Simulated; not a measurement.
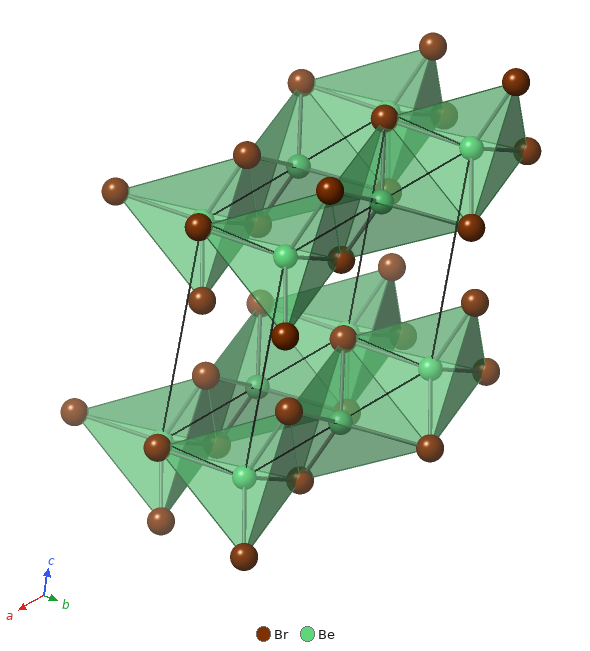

Polyhedral representation of a periodic structure, projected from a general direction. The edges of the unit cell are marked. Some atoms of the next cells are drawn as well.

BeBr₂, a = 5.48 Å, b = 5.85 Å, c = 6.59 Å, α = 63.93°, β = 112.36°, γ = 88.37°.

The calculation used DFT, PAW plane waves, PBE, with wavefunction cutoff 420 eV, a 4×4×4 mesh of k-points, Fermi-Dirac smearing of 0.1 eV, no spin polarisation.

> Predict the gap.

An insulator at this level, with a gap of 5.16 eV on the k-mesh (the true edges may lie between mesh points, so the gap can be somewhat smaller).

> What is the pressure at this volume?

The computed pressure is -0.5 GPa (stretched: it would shrink). The stress isn't hydrostatic: its largest component is 2.4 GPa in size.

Note that this is a known structure type with the cell strained and the atoms shaken on purpose, and that it hasn't been relaxed. The program was used for an electronic-structure calculation on it.

At this level of theory the cell isn't at rest (force components up to 1.1 eV/Å), so its distances can differ from those at equilibrium, the more so the softer the solid.

Run time: the run behind this (6 atoms in its input) took 70 s of wall time on 2 threads (processor not recorded). The program was a development build.
